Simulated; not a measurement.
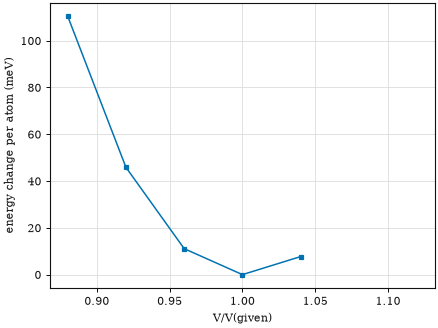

Plotted: energy change per atom against V/V(given) for Bi, space group Pm-3m (No. 221).

Cell as given: a = 3.196 Å, b = 3.196 Å, c = 3.196 Å, α = 90.00°, β = 90.00°, γ = 90.00°; 1 atom.

Computed with an electronic-structure code: plane-wave DFT, scalar-relativistic PAW made under PBE with cores redone for the functional, no dispersion; the given relaxed cell is scaled uniformly, energy at zero smearing counts from the unscaled cell, pressure at the given Fermi-Dirac smearing is positive in compression. Level: LDA, no spin polarisation.

```tsv
setting	value
wave cutoff	420 eV
smearing width	0.1 eV
k mesh	11×11×11
```

V(given) is 32.63 Å³/atom.

The points at V/V(given) 1.08 and 1.12 are left out of the plot. What values does the calculation give there?

```
V/V(given)  energy change per atom (meV)
      1.08                            30
      1.12                            65
```

Time and hardware: 7 timed runs behind this needed 0.59 to 0.89 s of wall time each (median 0.64 s), on 2 threads (processor not recorded). The program was a development build.
